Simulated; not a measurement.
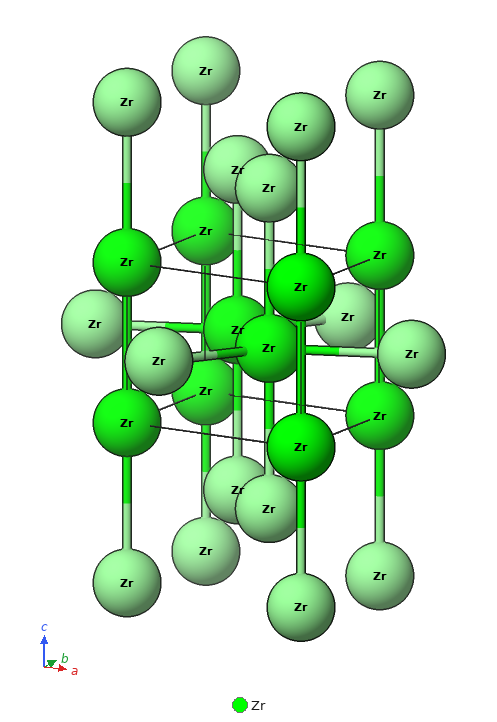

View slightly off an axis, drawn as a ball-and-stick model. The frame is the conventional unit cell; atoms at its boundary are shown with their periodic copies. Bonds that leave the box are completed with the atoms at their other ends, in fainter colours.

The box has a = 5.042 Å, b = 5.042 Å, c = 3.149 Å, α = 90.00°, β = 90.00°, γ = 120.00°.

### How many atoms are there in one cell?

3 (zirconium), counting shared atoms by their share.

### State the space group and its number.

P6/mmm (No. 191), with Zr on 1a and Zr on 2d.

### To which structure type does it belong?

Ω phase (AlB₂-like).

### Coordination numbers?

With the cut-offs used for the sticks, the coordination is Zr 2 to 5 (mean 4.0). Some metal-metal contacts may not be counted.

The initial geometry was a textbook structure type filled with this element (whether it is the usual form wasn't checked). Relaxation method: unnamed code, DFT PBE, scalar-relativistic, plane waves, PAW.

Run time: the PBE cell relaxation behind this (3 atoms in its input) took 32 s (wall time) on one thread (processor not recorded). The program was a development build.
